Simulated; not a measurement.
# ZnCdTe2: what a guessed cell relaxes into, part 2 of 3

Where does this trial cell of ZnCdTe2 go when cell and atoms are let free?

DFT PBE, scalar-relativistic, plane waves, PAW.

**3. Rough relaxation on the coarse mesh**

input.yaml reads:

```yaml
crystal:
  lattice:
    - [4.23644789, 0.0, 0.0]
    - [-2.11822395, 3.6688715, 0.0]
    - [0.0, 0.0, 6.93507396]
  atoms:
    - { symbol: Zn, position: [0.66666667, 0.33333333, 0.5] }
    - { symbol: Cd, position: [0.33333333, 0.66666667, 0.0] }
    - { symbol: Te, position: [0.33333333, 0.66666667, 0.38499999] }
    - { symbol: Te, position: [0.66666667, 0.33333333, 0.88499999] }
basis:
  ecutwfc: 420
kpoints:
  mp_grid: { grid: [6, 6, 4] }
hamiltonian:
  xc: pbe
scf:
  occupations: { method: gaussian, width: 0.1 }
  lower_state_search: "off"
output:
  forces: true
  stress: true
  eigenvalues: true
relax:
  adjacent_minimum: "off"
  f_tol: 0.04
  max_steps: 70
  cell: { stress_tol: 0.4 }
```

The run is started by

```bash
$ dft run input.yaml --threads 1 --pin off --max-ram 2560MiB --backend cpu --events-out ev --progress --plain --runs-dir out
```

What it wrote:

```text
Warning: RAYON_NUM_THREADS=1 ignored (pool sized by the plan → 1); use --threads N
Engine: dft, x86_64-unknown-linux-gnu
Pseudopotentials: kind: paw
Pseudopotential: Zn, paw, valence charge 12, recommended cutoff 420 eV (normal), Zn.paw
Pseudopotential: Cd, paw, valence charge 20, recommended cutoff 420 eV (normal), Cd.paw
Pseudopotential: Te, paw, valence charge 16, recommended cutoff 420 eV (normal), Te.paw
Functional definition: PBE
  parameter kappa = 0.804
  parameter beta = 0.06672455060314922
  exchange = pbe_x(kappa = kappa, mu = beta*pi^2/3)
  correlation = pbe_c(beta = beta)
Crystal: 4 atoms, lattice volume = 107.792 Å³
Basis set: ecut = 420 eV, 2093 PW (Γ), exchange–correlation on 60×60×96 points (8 copies of the dense FFT grid, shifted against one another)
Bands: 39, of which v1, the nominal top of the filled ones, is band 32 counted from 1 (31 counted from 0)
Symmetry: 6 space group operations
Space group: P3m1 (ITA 156), of the structure as read, at distance tolerance 4.8e-5 Å
k-points: 24 of 144 (time reversal used)
Non-local potential: Zn, projectors of the file, l = 0: 2, l = 1: 2, l = 2: 3, l = 3: 1
Non-local potential: Cd, projectors of the file, l = 0: 3, l = 1: 2, l = 2: 2, l = 3: 1
Non-local potential: Te, projectors of the file, l = 0: 2, l = 1: 2, l = 2: 2, l = 3: 2
PAW form: soft (Blöchl's): semilocal exchange-correlation on the pseudo side does not see the compensation charge
PAW one-centre angular grid: Zn, 590 points (default); XC on 64 Gauss nodes
PAW one-centre angular grid: Cd, 590 points (default); XC on 64 Gauss nodes
PAW one-centre angular grid: Te, 590 points (default); XC on 64 Gauss nodes
Initial density: superposition of atomic densities (neutral atoms: chi_scale 0, normalization atom), corrected by the library's trained network
Initial wavefunctions: pseudopotential atomic-orbital guess
Functional: x = pbe(κ = 0.804, μ = 0.2195149727645171), c = pbe(β = 0.06672455060314922)
SCF iter   1: F=—  HF=-25534.205219 eV  |F-HF|=—  |Δ(HF+E_count)|=         —  Δρ=9.80e-4  dr2=1.76e-3  ethr=1.77e-3  ⟨swp⟩=7.5  Hψ=4007  notcnv=0
preconditioner: auto → Resta (q_TF=auto, 2.501 Å⁻¹)  ε∞=4.5  [insulator: Δε(μ)=1.301 eV  Ē_g=11.522 eV  σ=0.100 eV  W_gap=1.00  n_scr=34 (ndim 8)  ℏωp=21.5 eV  f_vac=0.100  D(μ)=0.00/eV (n_scr^D=0)  ε∞_Penn≈4.5]
SCF iter   2: F=—  HF=-25534.205323 eV  |F-HF|=—  |Δ(HF+E_count)|=   1.04e-4  Δρ=6.65e-4  dr2=7.74e-4  ethr=2.75e-6  ⟨swp⟩=3.7  Hψ=2253  notcnv=0
SCF iter   3: F=—  HF=-25534.205176 eV  |F-HF|=—  |Δ(HF+E_count)|=   1.47e-4  Δρ=2.60e-4  dr2=9.28e-5  ethr=1.21e-6  ⟨swp⟩=2.1  Hψ=1322  notcnv=0
SCF iter   4: F=—  HF=-25534.205196 eV  |F-HF|=—  |Δ(HF+E_count)|=   2.05e-5  Δρ=1.77e-4  dr2=2.97e-5  ethr=1.45e-7  ⟨swp⟩=2.0  Hψ=1327  notcnv=0
SCF iter   5: F=—  HF=-25534.205185 eV  |F-HF|=—  |Δ(HF+E_count)|=   1.19e-5  Δρ=7.45e-5  dr2=5.06e-6  ethr=4.63e-8  ⟨swp⟩=2.0  Hψ=1155  notcnv=0
SCF iter   6: F=—  HF=-25534.205186 eV  |F-HF|=—  |Δ(HF+E_count)|=   1.17e-6  Δρ=3.01e-5  dr2=1.08e-6  ethr=7.90e-9  ⟨swp⟩=2.0  Hψ=1147  notcnv=0
SCF iter   7: F=-25534.205186 eV  HF=-25534.205186 eV  |F-HF|=3.47e-8  |Δ(HF+E_count)|=   6.02e-7  Δρ=7.83e-6  dr2=9.72e-8  ethr=1.56e-10  ⟨swp⟩=7.9  Hψ=4419  notcnv=0
SCF 1 converged in 7 iterations: F = -25534.205186 eV  dr2 = 9.72e-8
relax step   1: F+E_penalty+E_count = -25534.20518638 eV  Δ(F+E_penalty+E_count) = +0.000e0 eV  max|allowed force component| = 1.847e0 eV/Å  Δτ_max = 0.0000 Å  P = +13.107 GPa  Ω = 107.792 Å³  (7 SCF iters, dr2 threshold 1.00e-7 eV, accepted)
Crystal: 4 atoms, lattice volume = 123.883 Å³
Basis set: ecut = 420 eV, 2431 PW (Γ), exchange–correlation on 60×60×96 points (8 copies of the dense FFT grid, shifted against one another)
Initial density: handed on by an earlier stage of this run
Initial wavefunctions: those handed on with the density
iter 1 solved again at ethr=8.94e-5 eV; its pass at ethr=3.10e-3 eV (dr2=5.72e-2 eV) is discarded
SCF iter   1: F=—  HF=-25535.083390 eV  |F-HF|=—  |Δ(HF+E_count)|=         —  Δρ=6.62e-3  dr2=5.92e-2  ethr=8.94e-5  ⟨swp⟩=1.6  Hψ=5294  notcnv=0
preconditioner: auto → Resta (q_TF=auto, 2.444 Å⁻¹)  ε∞=4.4  [insulator: Δε(μ)=0.923 eV  Ē_g=10.882 eV  σ=0.100 eV  W_gap=1.00  n_scr=34 (ndim 8)  ℏωp=20.0 eV  f_vac=0.157  D(μ)=0.00/eV (n_scr^D=0)  ε∞_Penn≈4.4]
SCF iter   2: F=—  HF=-25535.073894 eV  |F-HF|=—  |Δ(HF+E_count)|=   9.50e-3  Δρ=3.29e-3  dr2=1.34e-2  ethr=8.94e-5  ⟨swp⟩=2.8  Hψ=1629  notcnv=0
SCF iter   3: F=—  HF=-25535.074262 eV  |F-HF|=—  |Δ(HF+E_count)|=   3.68e-4  Δρ=1.03e-3  dr2=1.78e-3  ethr=2.09e-5  ⟨swp⟩=2.5  Hψ=1443  notcnv=0
SCF iter   4: F=—  HF=-25535.075123 eV  |F-HF|=—  |Δ(HF+E_count)|=   8.60e-4  Δρ=3.16e-4  dr2=2.20e-4  ethr=2.78e-6  ⟨swp⟩=2.1  Hψ=1396  notcnv=0
SCF iter   5: F=—  HF=-25535.075342 eV  |F-HF|=—  |Δ(HF+E_count)|=   2.19e-4  Δρ=1.59e-4  dr2=3.41e-5  ethr=3.44e-7  ⟨swp⟩=2.0  Hψ=1675  notcnv=0
SCF iter   6: F=—  HF=-25535.075391 eV  |F-HF|=—  |Δ(HF+E_count)|=   4.87e-5  Δρ=7.60e-5  dr2=5.88e-6  ethr=5.33e-8  ⟨swp⟩=2.0  Hψ=1632  notcnv=0
SCF iter   7: F=—  HF=-25535.075395 eV  |F-HF|=—  |Δ(HF+E_count)|=   4.27e-6  Δρ=5.85e-5  dr2=2.59e-6  ethr=9.19e-9  ⟨swp⟩=3.0  Hψ=1437  notcnv=0
SCF iter   8: F=-25535.075395 eV  HF=-25535.075395 eV  |F-HF|=1.68e-7  |Δ(HF+E_count)|=   2.77e-7  Δρ=1.79e-5  dr2=3.18e-7  ethr=6.25e-10  ⟨swp⟩=7.9  Hψ=4861  notcnv=0
SCF 2 converged in 8 iterations: F = -25535.075395 eV  dr2 = 3.18e-7
relax step   2: F+E_penalty+E_count = -25535.07539526 eV  Δ(F+E_penalty+E_count) = -8.702e-1 eV  max|allowed force component| = 5.053e-1 eV/Å  Δτ_max = 0.1711 Å  P = +2.626 GPa  Ω = 123.883 Å³  energy of the carried Pulay correction = -4.622e-3 eV  (8 SCF iters, dr2 threshold 4.00e-7 eV, accepted)
Crystal: 4 atoms, lattice volume = 131.835 Å³
Basis set: ecut = 420 eV, 2575 PW (Γ), exchange–correlation on 60×60×96 points (8 copies of the dense FFT grid, shifted against one another)
iter 1 solved again at ethr=1.98e-5 eV; its pass at ethr=3.10e-3 eV (dr2=1.27e-2 eV) is discarded
SCF iter   1: F=—  HF=-25535.153131 eV  |F-HF|=—  |Δ(HF+E_count)|=         —  Δρ=3.18e-3  dr2=1.45e-2  ethr=1.98e-5  ⟨swp⟩=2.0  Hψ=5439  notcnv=0
preconditioner: auto → Resta (q_TF=auto, 2.419 Å⁻¹)  ε∞=4.3  [insulator: Δε(μ)=0.633 eV  Ē_g=10.616 eV  σ=0.100 eV  W_gap=1.00  n_scr=34 (ndim 8)  ℏωp=19.4 eV  f_vac=0.168  D(μ)=0.00/eV (n_scr^D=0)  ε∞_Penn≈4.3]
SCF iter   2: F=—  HF=-25535.150579 eV  |F-HF|=—  |Δ(HF+E_count)|=   2.55e-3  Δρ=1.55e-3  dr2=4.10e-3  ethr=1.98e-5  ⟨swp⟩=2.0  Hψ=1152  notcnv=0
SCF iter   3: F=—  HF=-25535.150475 eV  |F-HF|=—  |Δ(HF+E_count)|=   1.05e-4  Δρ=1.06e-3  dr2=1.02e-3  ethr=6.40e-6  ⟨swp⟩=2.0  Hψ=1605  notcnv=0
SCF iter   4: F=—  HF=-25535.150157 eV  |F-HF|=—  |Δ(HF+E_count)|=   3.18e-4  Δρ=3.14e-4  dr2=1.92e-4  ethr=1.60e-6  ⟨swp⟩=2.8  Hψ=1211  notcnv=0
SCF iter   5: F=—  HF=-25535.150184 eV  |F-HF|=—  |Δ(HF+E_count)|=   2.63e-5  Δρ=9.40e-5  dr2=2.55e-5  ethr=3.00e-7  ⟨swp⟩=2.0  Hψ=1659  notcnv=0
SCF iter   6: F=—  HF=-25535.150207 eV  |F-HF|=—  |Δ(HF+E_count)|=   2.35e-5  Δρ=4.00e-5  dr2=3.00e-6  ethr=3.98e-8  ⟨swp⟩=2.0  Hψ=1592  notcnv=0
SCF iter   7: F=-25535.150212 eV  HF=-25535.150211 eV  |F-HF|=5.07e-7  |Δ(HF+E_count)|=   4.16e-6  Δρ=1.55e-5  dr2=3.55e-7  ethr=6.25e-10  ⟨swp⟩=6.1  Hψ=5139  notcnv=0
SCF 3 converged in 7 iterations: F = -25535.150212 eV  dr2 = 3.55e-7
relax step   3: F+E_penalty+E_count = -25535.15021168 eV  Δ(F+E_penalty+E_count) = -7.482e-2 eV  max|allowed force component| = 1.465e-1 eV/Å  Δτ_max = 0.0797 Å  P = -0.123 GPa  Ω = 131.835 Å³  energy of the carried Pulay correction = -6.678e-3 eV  (7 SCF iters, dr2 threshold 4.00e-7 eV, accepted)
Crystal: 4 atoms, lattice volume = 131.214 Å³
iter 1 solved again at ethr=3.65e-6 eV; its pass at ethr=3.10e-3 eV (dr2=2.34e-3 eV) is discarded
SCF iter   1: F=—  HF=-25535.156754 eV  |F-HF|=—  |Δ(HF+E_count)|=         —  Δρ=1.19e-3  dr2=2.39e-3  ethr=3.65e-6  ⟨swp⟩=2.0  Hψ=4941  notcnv=0
preconditioner: auto → Resta (q_TF=auto, 2.421 Å⁻¹)  ε∞=4.3  [insulator: Δε(μ)=0.655 eV  Ē_g=10.628 eV  σ=0.100 eV  W_gap=1.00  n_scr=34 (ndim 8)  ℏωp=19.4 eV  f_vac=0.159  D(μ)=0.00/eV (n_scr^D=0)  ε∞_Penn≈4.3]
SCF iter   2: F=—  HF=-25535.156195 eV  |F-HF|=—  |Δ(HF+E_count)|=   5.58e-4  Δρ=6.17e-4  dr2=6.57e-4  ethr=3.65e-6  ⟨swp⟩=1.9  Hψ=1005  notcnv=0
SCF iter   3: F=—  HF=-25535.156082 eV  |F-HF|=—  |Δ(HF+E_count)|=   1.14e-4  Δρ=1.83e-4  dr2=7.53e-5  ethr=1.03e-6  ⟨swp⟩=2.2  Hψ=1360  notcnv=0
SCF iter   4: F=—  HF=-25535.156019 eV  |F-HF|=—  |Δ(HF+E_count)|=   6.25e-5  Δρ=1.99e-4  dr2=3.60e-5  ethr=1.18e-7  ⟨swp⟩=3.0  Hψ=1471  notcnv=0
SCF iter   5: F=—  HF=-25535.156002 eV  |F-HF|=—  |Δ(HF+E_count)|=   1.72e-5  Δρ=4.63e-5  dr2=4.67e-6  ethr=5.63e-8  ⟨swp⟩=3.0  Hψ=1241  notcnv=0
SCF iter   6: F=—  HF=-25535.156002 eV  |F-HF|=—  |Δ(HF+E_count)|=   3.86e-8  Δρ=1.90e-5  dr2=7.97e-7  ethr=7.29e-9  ⟨swp⟩=2.0  Hψ=1636  notcnv=0
SCF iter   7: F=-25535.156002 eV  HF=-25535.156002 eV  |F-HF|=6.55e-8  |Δ(HF+E_count)|=   2.54e-7  Δρ=5.69e-6  dr2=6.66e-8  ethr=6.25e-10  ⟨swp⟩=7.1  Hψ=4282  notcnv=0
SCF 4 converged in 7 iterations: F = -25535.156002 eV  dr2 = 6.66e-8
relax step   4: F+E_penalty+E_count = -25535.15600212 eV  Δ(F+E_penalty+E_count) = -5.790e-3 eV  max|allowed force component| = 5.108e-2 eV/Å  Δτ_max = 0.0251 Å  P = +0.016 GPa  Ω = 131.214 Å³  energy of the carried Pulay correction = -6.522e-3 eV  (7 SCF iters, dr2 threshold 4.00e-7 eV, accepted)
Crystal: 4 atoms, lattice volume = 131.251 Å³
iter 1 solved again at ethr=2.09e-7 eV; its pass at ethr=3.10e-3 eV (dr2=1.33e-4 eV) is discarded
SCF iter   1: F=—  HF=-25535.156370 eV  |F-HF|=—  |Δ(HF+E_count)|=         —  Δρ=3.04e-4  dr2=1.37e-4  ethr=2.09e-7  ⟨swp⟩=3.0  Hψ=4470  notcnv=0
preconditioner: auto → Resta (q_TF=auto, 2.420 Å⁻¹)  ε∞=4.4  [insulator: Δε(μ)=0.631 eV  Ē_g=10.624 eV  σ=0.100 eV  W_gap=1.00  n_scr=34 (ndim 8)  ℏωp=19.4 eV  f_vac=0.159  D(μ)=0.00/eV (n_scr^D=0)  ε∞_Penn≈4.4]
SCF iter   2: F=—  HF=-25535.156297 eV  |F-HF|=—  |Δ(HF+E_count)|=   7.24e-5  Δρ=1.43e-4  dr2=3.33e-5  ethr=2.09e-7  ⟨swp⟩=2.0  Hψ=1254  notcnv=0
SCF iter   3: F=—  HF=-25535.156289 eV  |F-HF|=—  |Δ(HF+E_count)|=   8.29e-6  Δρ=3.24e-5  dr2=3.95e-6  ethr=5.20e-8  ⟨swp⟩=2.0  Hψ=1292  notcnv=0
SCF iter   4: F=—  HF=-25535.156288 eV  |F-HF|=—  |Δ(HF+E_count)|=   4.82e-7  Δρ=1.98e-5  dr2=4.91e-7  ethr=6.17e-9  ⟨swp⟩=2.1  Hψ=1637  notcnv=0
SCF iter   5: F=-25535.156288 eV  HF=-25535.156288 eV  |F-HF|=1.06e-7  |Δ(HF+E_count)|=   4.95e-8  Δρ=1.17e-5  dr2=1.32e-7  ethr=2.55e-10  ⟨swp⟩=7.0  Hψ=4411  notcnv=0
SCF 5 converged in 5 iterations: F = -25535.156288 eV  dr2 = 1.32e-7
relax step   5: F+E_penalty+E_count = -25535.15628823 eV  Δ(F+E_penalty+E_count) = -2.861e-4 eV  max|allowed force component| = 4.041e-3 eV/Å  Δτ_max = 0.0062 Å  P = -0.007 GPa  Ω = 131.251 Å³  energy of the carried Pulay correction = -6.532e-3 eV  (5 SCF iters, dr2 threshold 1.63e-7 eV, accepted)
Basis set: ecut = 420 eV, 2575 PW (Γ), exchange–correlation on 64×64×100 points (8 copies of the dense FFT grid, shifted against one another)
Initial wavefunctions: pseudopotential atomic-orbital guess (no wavefunctions were taken with the density)
iter 1 solved again at ethr=5.09e-7 eV; its pass at ethr=3.10e-3 eV (dr2=3.26e-4 eV) is discarded
SCF iter   1: F=—  HF=-25535.141348 eV  |F-HF|=—  |Δ(HF+E_count)|=         —  Δρ=8.70e-4  dr2=3.86e-5  ethr=5.09e-7  ⟨swp⟩=3.4  Hψ=6236  notcnv=0
preconditioner: auto → Resta (q_TF=auto, 2.420 Å⁻¹)  ε∞=4.3  [insulator: Δε(μ)=0.629 eV  Ē_g=10.626 eV  σ=0.100 eV  W_gap=1.00  n_scr=34 (ndim 8)  ℏωp=19.4 eV  f_vac=0.158  D(μ)=0.00/eV (n_scr^D=0)  ε∞_Penn≈4.3]
SCF iter   2: F=—  HF=-25535.156674 eV  |F-HF|=—  |Δ(HF+E_count)|=   1.53e-2  Δρ=4.46e-4  dr2=1.22e-5  ethr=6.03e-8  ⟨swp⟩=2.0  Hψ=1369  notcnv=0
SCF iter   3: F=—  HF=-25535.162316 eV  |F-HF|=—  |Δ(HF+E_count)|=   5.64e-3  Δρ=8.79e-5  dr2=1.72e-6  ethr=1.91e-8  ⟨swp⟩=2.0  Hψ=1369  notcnv=0
SCF iter   4: F=—  HF=-25535.162488 eV  |F-HF|=—  |Δ(HF+E_count)|=   1.72e-4  Δρ=2.75e-5  dr2=2.70e-7  ethr=2.69e-9  ⟨swp⟩=2.0  Hψ=1203  notcnv=0
SCF iter   5: F=—  HF=-25535.162504 eV  |F-HF|=—  |Δ(HF+E_count)|=   1.59e-5  Δρ=7.94e-6  dr2=6.41e-8  ethr=4.22e-10  ⟨swp⟩=2.0  Hψ=1263  notcnv=0
SCF iter   6: F=—  HF=-25535.162505 eV  |F-HF|=—  |Δ(HF+E_count)|=   1.22e-6  Δρ=2.65e-6  dr2=1.59e-8  ethr=1.00e-10  ⟨swp⟩=2.0  Hψ=1248  notcnv=0
SCF iter   7: F=-25535.162505 eV  HF=-25535.162505 eV  |F-HF|=1.56e-9  |Δ(HF+E_count)|=   7.51e-8  Δρ=7.18e-7  dr2=7.07e-10  ethr=4.00e-12  ⟨swp⟩=3.1  Hψ=3655  notcnv=0
SCF 6 converged in 7 iterations: F = -25535.162505 eV  dr2 = 7.07e-10
relax step   6: F+E_penalty+E_count = -25535.16250490 eV  Δ(F+E_penalty+E_count) = -6.217e-3 eV  max|allowed force component| = 5.421e-3 eV/Å  Δτ_max = 0.0000 Å  P = +0.015 GPa  Ω = 131.251 Å³  stress off target by 1.55e-2 GPa  SCF on the basis re-selected at this cell (its energy is not comparable with the rows above)  (7 SCF iters)
basis re-selected at this cell: Δ(F+E_penalty+E_count) = -6.217e-3 eV, ΔP = +0.022 GPa vs the last step (what re-selecting the basis moved, of the pressure what is left beyond the Pulay correction that the steps carried, after the strain that the cell walked since its last selection, with what the two solves' SCF thresholds leave and, on support functions, any second-order correction that the steps lacked; it is no measure of the basis error at this ecutwfc). The dense FFT grid was sized anew with the basis: this SCF ran on 32×32×50 points, the steps before it on 30×30×48, so part of this shift can come from that change (see relax.cell in the input reference). This SCF's stress stands 1.55e-2 GPa from its target on what of the cell is left free (relax.cell.stress_tol is 4.00e-1 GPa) and its largest allowed force component is 5.42e-3 eV/Å (relax.f_tol is 4.00e-2 eV/Å): within both
SCF converged after 7 iterations
Free energy (F): -25535.162505 eV
Harris-Foulkes:  -25535.162505 eV  (|F-HF|=1.56e-9)
Internal energy: -25535.162505 eV  (E = F + TS)
E sigma→0 (E₀):  -25535.162505 eV
Entropy (-TS):   -0.000000 eV (-0.000 meV/atom)
Fermi energy:    6.986121 eV
--- Per-component energies (eV) ---
  E_band       = -1095.120938
  E_kinetic    = 995.399379
  E_local      = -8987.622393  (includes V_loc(G=0)·N_el)
  E_nonlocal   = 27.421336
  E_hartree    = 4524.551534
  E_xc         = -561.144917
  E_vxc        = -480.032262  (∫ρ·V_xc dr)
  E_paw        = -15237.174050  (= ΣΔE_a)
  E_vpaw       = -1699.389730  (= ΣTr[D̂ρ^β])
  E_aug_tail   = -0.000746  (compensation charges beyond the density's cutoff)
  E_ewald      = -6296.592648
  E_smearing   = -0.000000  (= −TS)
  E_closure    = 0.000000  (closes the sum)
  Σ components = -25535.162505   (vs F -25535.162505, Δ=0.00e0)
--- Forces (eV/Å), atoms counted from 1 ---
  atom   1  Zn     0.00000000     0.00000000     0.00274904
  atom   2  Cd    -0.00000000    -0.00000000     0.00038396
  atom   3  Te    -0.00000000    -0.00000000     0.00228858
  atom   4  Te     0.00000000     0.00000000    -0.00542137
  max |Σ_I F_I| component: 2.08e-7 eV/Å
--- Stress (GPa, compression-positive) ---
        0.015539       0.000000       0.000000
        0.000000       0.015539      -0.000000
        0.000000      -0.000000       0.015339
  P = ⅓ Tr σ = 0.0155 GPa (0.155 kbar)
--- Band table (eV; the first three rows and the last of 24) ---
  k-point 0: bands = ["-95.4328", "-56.4957", "-56.4957", "-56.4938", "-29.5333", "-29.5333", "-29.5310", "-29.5261", "-29.5261", "-29.3252", "-29.3161", "-29.3161", "-29.2992", "-29.2992", "-4.6022", "-4.0077", "-1.5337", "-1.5337", "-1.3371", "-1.3322", "-1.3322", "-0.0945", "-0.0945", "0.0567", "0.0567", "0.0605", "2.0601", "5.7704", "5.7704", "6.4563", "6.6677", "6.6677", "7.2940", "8.3159", "11.0390", "11.0390", "11.2716", "12.3939", "12.3939"]
  k-point 1: bands = ["-95.4328", "-56.4957", "-56.4957", "-56.4938", "-29.5333", "-29.5333", "-29.5310", "-29.5261", "-29.5261", "-29.3252", "-29.3161", "-29.3161", "-29.2992", "-29.2992", "-4.5376", "-4.0809", "-1.5338", "-1.5338", "-1.3869", "-1.3325", "-1.3325", "-0.0945", "-0.0945", "-0.0016", "0.0567", "0.0567", "2.5565", "5.2354", "5.8549", "5.8549", "6.5530", "6.5530", "7.9815", "8.7315", "11.0723", "11.1486", "11.1486", "12.1426", "12.1426"]
  k-point 2: bands = ["-95.4328", "-56.4957", "-56.4957", "-56.4938", "-29.5333", "-29.5333", "-29.5310", "-29.5261", "-29.5261", "-29.3251", "-29.3161", "-29.3161", "-29.2992", "-29.2992", "-4.4391", "-4.1884", "-1.5339", "-1.5339", "-1.4339", "-1.3328", "-1.3328", "-0.0946", "-0.0946", "-0.0479", "0.0566", "0.0566", "3.6357", "3.8515", "5.9792", "5.9792", "6.3992", "6.3992", "8.1841", "9.0826", "11.3296", "11.3296", "11.4455", "11.8398", "11.8398"]
  k-point 23: bands = ["-95.4328", "-56.4958", "-56.4958", "-56.4938", "-29.5330", "-29.5329", "-29.5305", "-29.5261", "-29.5261", "-29.3247", "-29.3163", "-29.3162", "-29.2988", "-29.2988", "-3.9264", "-3.8663", "-1.4798", "-1.3566", "-1.3525", "-1.3386", "-0.9815", "-0.0371", "0.0263", "0.0384", "0.0494", "0.2120", "2.0274", "2.4737", "3.9343", "4.3031", "5.3691", "5.4967", "9.3072", "9.4436", "11.4666", "11.8207", "11.9936", "12.7118", "13.6227"]
--- Relaxed structure (5 steps of the walk, 5 accepted, 1 SCFs on fresh bases) ---
  F+E_penalty+E_count = -25535.16250490 eV   max|allowed force component| = 5.421e-3 eV/Å   (the final SCF, on the basis selected at the relaxed cell)
  cell:  # Å, volume = 131.2513 Å³
    - [4.509591172056149, 3.0728735430231115e-9, 3.77663862952837e-17]
    - [-2.2547955886892614, 3.9054205141462304, -3.776638628042597e-17]
    - [6.182365247225885e-17, -3.569390231289017e-17, 7.452444120909302]
  atoms:
    - { symbol: Zn, position: [0.6666666666666665, 0.33333333333333337, 0.5038127215826766] }
    - { symbol: Cd, position: [0.33333333333333326, 0.6666666666666665, 0.009832799515931811] }
    - { symbol: Te, position: [0.33333333333333326, 0.6666666666666665, 0.39278848009643624] }
    - { symbol: Te, position: [0.6666666666666665, 0.33333333333333337, 0.8635659788049553] }
```

It took 65 s on 1 thread of Intel Xeon at 2.70GHz, shared host; peak memory 0.46 GiB.

The steps of the relaxation:

| step | E - E(step 1) (eV/cell) | largest force component (eV/Å) | pressure (GPa) | volume (Å³) |
| --- | --- | --- | --- | --- |
| 1 | 0.0000 | 1.8472 | 13.11 | 107.79 |
| 2 | -0.8702 | 0.5053 | 2.63 | 123.88 |
| 3 | -0.9450 | 0.1465 | -0.12 | 131.83 |
| 4 | -0.9508 | 0.0511 | 0.02 | 131.21 |
| 5 | -0.9511 | 0.0040 | -0.01 | 131.25 |
| 6 | -0.9573 | 0.0054 | 0.02 | 131.25 |

Step 1 is the start. Step 6 repeats the geometry before it on a plane-wave basis chosen anew for that cell, so its energy need not be comparable with the rows above.

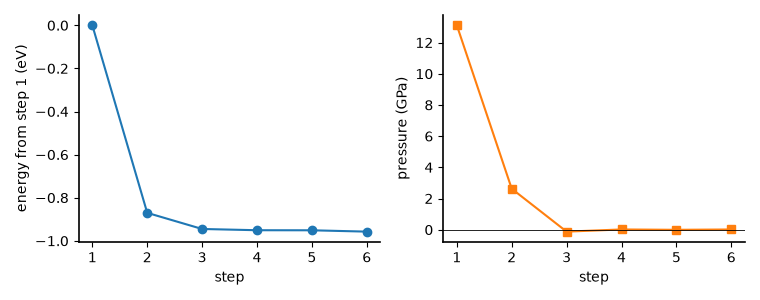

Energy and pressure along the relaxation.

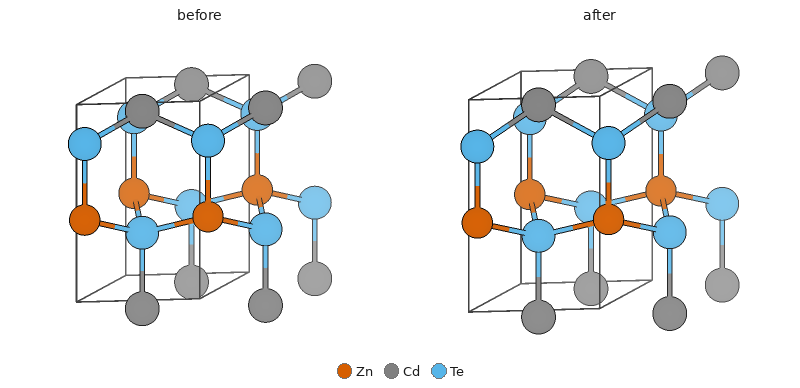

The structure before (left) and after (right) the relaxation, drawn at the same scale.

|  | before | after | change |
| --- | --- | --- | --- |
| a (Å) | 4.236 | 4.510 | +6.4 % |
| b (Å) | 4.236 | 4.510 | +6.4 % |
| c (Å) | 6.935 | 7.452 | +7.5 % |
| volume (Å³/atom) | 26.95 | 32.81 | +21.8 % |
| shortest distance (Å) | 2.573 | 2.681 | +4.2 % |
| space group (0.01 Å) | P3m1 | P3m1 | same |

The run keeps the 6 symmetry operations of the start, so it could not have lowered the symmetry.

(Continued in part 3 of 3.)
